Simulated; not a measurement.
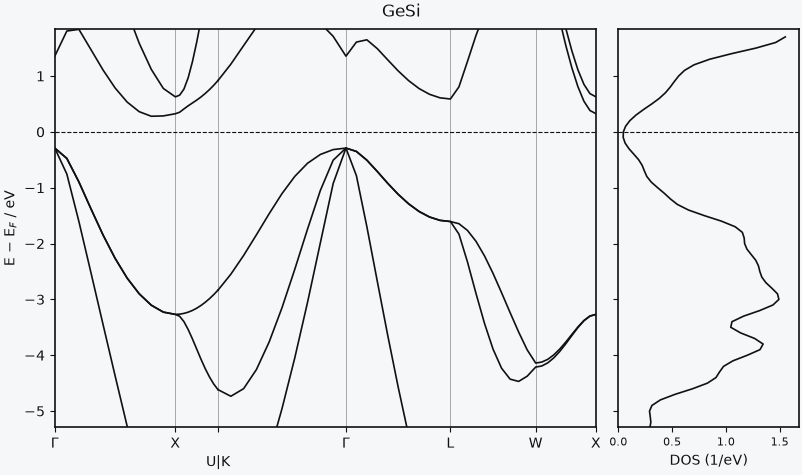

Band structure and density of states. Energies are counted from the Fermi level. The DOS curve is built from the levels of the k mesh with Gaussians 0.55 eV wide, which also blur the band edges; ripples of that width can come from the mesh.

Structure: zincblende GeSi, space group F-43m, 2 atoms in the primitive cell, relaxed with r2SCAN; cubic a = 5.545 Å.

Level of theory: PBE, built-in PAW set, no spin polarisation, no spin-orbit coupling, 8×8×8 k mesh, 420 eV cutoff.

Question: Is there a gap? Give its size, its kind and where the band edges lie.

Answer: The bands leave a gap. The gap along this path is 0.57 eV and indirect, from the valence-band top at Γ to the conduction-band bottom between Γ and X; the smallest direct gap is 1.65 eV, at Γ. At X the lowest conduction band lies only 0.04 eV higher.

Question: What are the direct gaps at X, L and Γ?

Answer: The direct gaps are 3.59 eV at X, 2.19 eV at L and 1.65 eV at Γ.

Spin-orbit coupling is left out, which matters for Ge. LDA, GGA and most meta-GGA functionals understate gaps. The cell was built by a generator and needn't be a form met in nature.

Run time: the PBE band structure behind this (2 atoms in its input) needed 2.2 s of wall time on 2 threads (processor not recorded). The program was a development build.
